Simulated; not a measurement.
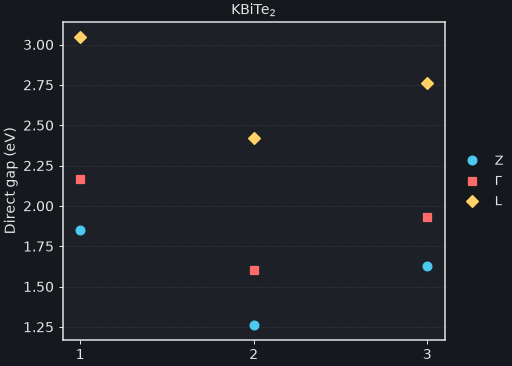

Direct gap at each named k point, by several methods on one cell of KBiTe$_{2}$, space group R-3m (No. 166), 4 atoms in the primitive cell, relaxed with r2SCAN; a = 4.566 Å, c = 24.759 Å (hexagonal axes). All runs are without spin-orbit coupling and carry no moments. The names follow the standardised cell of this lattice; in reduced coordinates of the cell that was run, Z is (0.5, 0.5, 0.5) and L is (0.5, 0, 0). The smallest gap is indirect or lies off these points.

Q: Which column is which method? They are PBE, r2SCAN and HSE06.

A: 1 is HSE06; 2 is PBE; 3 is r2SCAN.

```
method  program  Z (eV)  Γ (eV)  L (eV)
   PBE  unnamed    1.26    1.60    2.42
r2SCAN  unnamed    1.63    1.93    2.76
 HSE06  unnamed    1.85    2.17    3.05
```

Q: Does HSE06 open these direct gaps by one amount over PBE?

A: The shifts are +0.59 eV at Z, +0.57 eV at Γ and +0.63 eV at L, and at points that aren't plotted +0.64 eV (F): over the named points that both runs hold, a spread of 0.07 eV on a mean of 0.61 eV, so one shift describes them well.

Settings. PBE: built-in PAW set, 6×6×6 k mesh, 420 eV cutoff, Fermi-Dirac smearing of 0.02 eV. r2SCAN: built-in PAW set, 6×6×6 k mesh, 500 eV cutoff, fixed occupations. HSE06: built-in PAW set, 4×4×4 k mesh, 420 eV cutoff, fixed occupations.

Spin-orbit coupling is left out, which matters for Bi and Te. The cell was built by a generator and needn't be a form met in nature. r2SCAN and HSE06: the PAW data sets were made with another functional. HSE06: the k mesh is thin for exact exchange. Over all k points computed the smallest gap is 1.09 eV in PBE, 1.41 eV in r2SCAN and 1.61 eV in HSE06, from the valence top at a point off the named ones to the conduction bottom at Z. The names follow the standardised cell of this lattice; in reduced coordinates of the cell that was run, F is (0.5, 0, 0.5).

Wall times with 4 atoms in the input: PBE single point, 12 s; r2SCAN single point, 25 s; HSE06 single point, 7 min. They ran on 2 threads (processor not recorded). Launch command: `dft run input.yaml --threads 2 --pin off --max-ram 2211MiB --backend cpu --events-out ev --progress --plain --runs-dir out`. Each time covers all that its run computed. The program was a development build.
